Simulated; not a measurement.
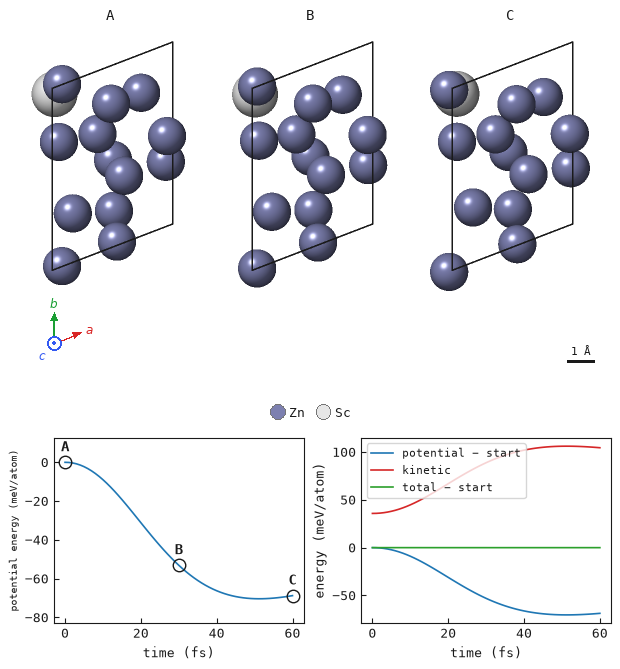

Molecular dynamics of a 13-atom cell of ScZn$_{12}$ (cell charge +1), 60 fs long. Frames (A at 0 fs, B at 30 fs, C at 60 fs) and the history of the run. A spheres-only model of the simulation cell, seen along the c axis.

Computed with DFT, PAW plane waves, PBE. Run with plane-wave cutoff 420 eV; k-point mesh 1 × 1 × 1; Fermi-Dirac smearing 0.1 eV; constant energy (NVE); velocities drawn for 300 K; time step 1 fs.

Input file:
```yaml
crystal:
  lattice:
    - [0.013164, -0.001689, 5.229189]
    - [4.505031, -4.497853, 2.627329]
    - [4.489557, 4.495542, -2.604756]
  atoms:
    - { symbol: Zn, position: [0.537099, 0.021129, 0.495112] }
    - { symbol: Zn, position: [0.50458, 0.477958, 0.010226] }
    - { symbol: Zn, position: [0.082072, 0.002095, 0.536679] }
    - { symbol: Zn, position: [0.951763, 0.494992, 0.982333] }
    - { symbol: Sc, position: [0.019207, 0.963185, 0.036483] }
    - { symbol: Zn, position: [0.941713, 0.356379, 0.324356] }
    - { symbol: Zn, position: [0.375451, 0.65353, 0.400615] }
    - { symbol: Zn, position: [0.056255, 0.6908, 0.685406] }
    - { symbol: Zn, position: [0.596001, 0.367654, 0.610773] }
    - { symbol: Zn, position: [0.488093, 0.790973, 0.782671] }
    - { symbol: Zn, position: [0.170804, 0.26936, 0.728237] }
    - { symbol: Zn, position: [0.511744, 0.19616, 0.181644] }
    - { symbol: Zn, position: [0.737014, 0.787823, 0.230303] }
kpoints:
  mp_grid: { grid: [1, 1, 1] }
magnetization:
  spin_polarized: false
scf:
  occupations: { method: fermi_dirac, width: 0.1 }
hamiltonian:
  pseudopotentials: { kind: paw }
  xc: pbe
basis:
  ecutwfc: 420
md:
  timestep: 1.0
  n_steps: 60
  ensemble: nve
  temperature: 300.0
  initial_velocities: maxwell_boltzmann
  seed: 318836
total_charge: 1
```

Launched with:
```bash
dft run input.yaml --threads 2 --pin off --max-ram 2560MiB --backend cpu --events-out ev --progress --plain --runs-dir out
```

Question: What happens in this trajectory?

Answer: In the second half of the run the atoms are, in the root-mean-square, this far from where they began (common drift taken out): Zn 0.21 Å, Sc 0.07 Å. The run lasts only 60 fs, too short to tell vibration from diffusion. The mean temperature in the second half is 855 K (standard deviation 42 K). It is well above the start because potential energy is released as heat. The potential energy in the second half lies on average 66.2 meV per atom below the first frame. The first frame is far from relaxed (force components up to 2.7 eV/Å), so much of the motion is the structure settling. The total energy stays between −0.017 and 0.00054 meV per atom of its start. A straight-line fit has a slope that amounts to −0.015 meV per atom over 60 fs (under 0.1 % of the mean kinetic energy), and the ripple about it is under 0.1 % of the kinetic energy's fluctuation. With a drift under 2 % and a ripple under 7 %, the integration is accurate. The settings are unsound, so the numbers of this run aren't to be trusted.

Limits of the set-up: the k-point mesh is coarse for a cell with partly filled bands; the cell is charged, on a uniform background, and energies carry no finite-size correction.

Cost: the run behind this (13 atoms in its input) took 37 s (wall time) on 2 threads (processor not recorded). The program was a development build.
